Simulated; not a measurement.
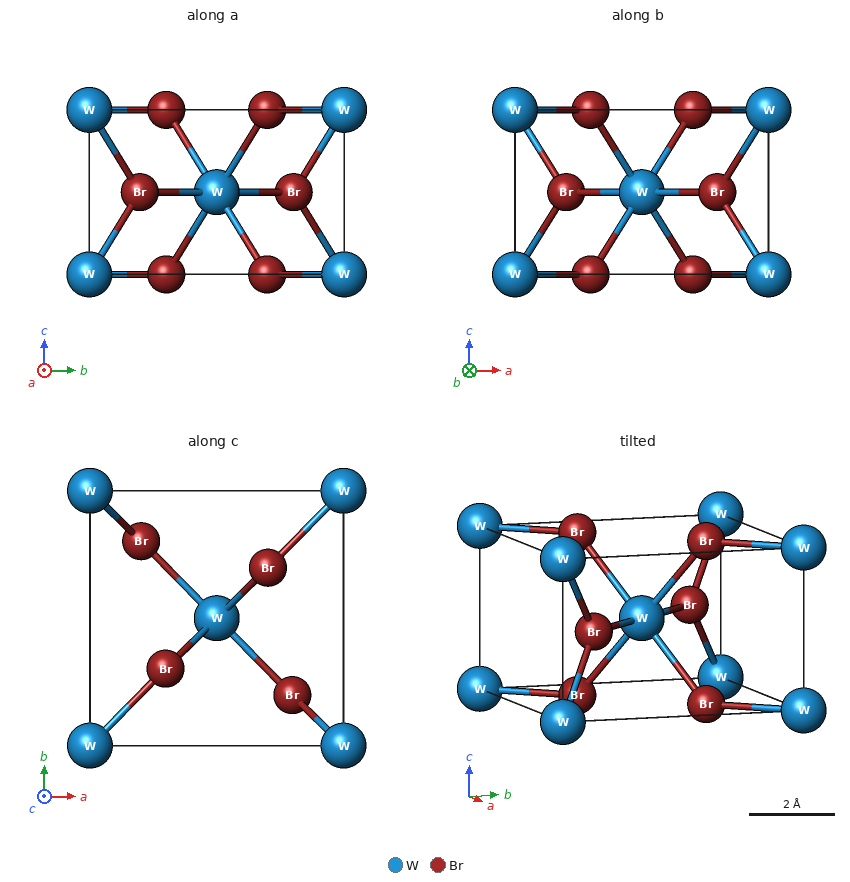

This ball-and-stick model is shown along the a axis, along the b axis, along the c axis and slightly off an axis. The lines enclose the unit cell; boundary atoms appear with their images.

Lattice parameters: a = 6.0170 Å, b = 6.0462 Å, c = 3.9036 Å, α = 90.000°, β = 90.000°, γ = 90.000°.

**Reconstruct the structure as a CIF in P1 with every atom of the cell, with free fractional coordinates to two decimals.**

```cif
data_structure
_symmetry_space_group_name_H-M 'P 1'
_symmetry_Int_Tables_number 1
_cell_length_a 6.0170
_cell_length_b 6.0462
_cell_length_c 3.9036
_cell_angle_alpha 90.000
_cell_angle_beta 90.000
_cell_angle_gamma 90.000
_cell_volume 142.01
loop_
_atom_site_label
_atom_site_type_symbol
_atom_site_fract_x
_atom_site_fract_y
_atom_site_fract_z
_atom_site_occupancy
W1 W 0.00 0.00 0.00 1
W2 W 0.50 0.50 0.50 1
Br1 Br 0.20 0.80 0.50 1
Br2 Br 0.70 0.70 0.00 1
Br3 Br 0.80 0.20 0.50 1
Br4 Br 0.30 0.30 0.00 1
```

Its origin is a textbook structure type filled with these elements (whether it is the usual form wasn't checked). Relaxation method: DFT PBE, scalar-relativistic, plane waves, PAW.

The PBE cell relaxation behind this (6 atoms in its input) needed 7.9 min of wall time on one thread of Intel Xeon Platinum 8488C (Sapphire Rapids), with a peak memory of 0.92 GiB. The command was `dft run input.yaml --threads 1 --pin off --max-ram 2560MiB --backend cpu --events-out ev --progress --plain --runs-dir out`. The host was shared with other jobs. The program was a development build.
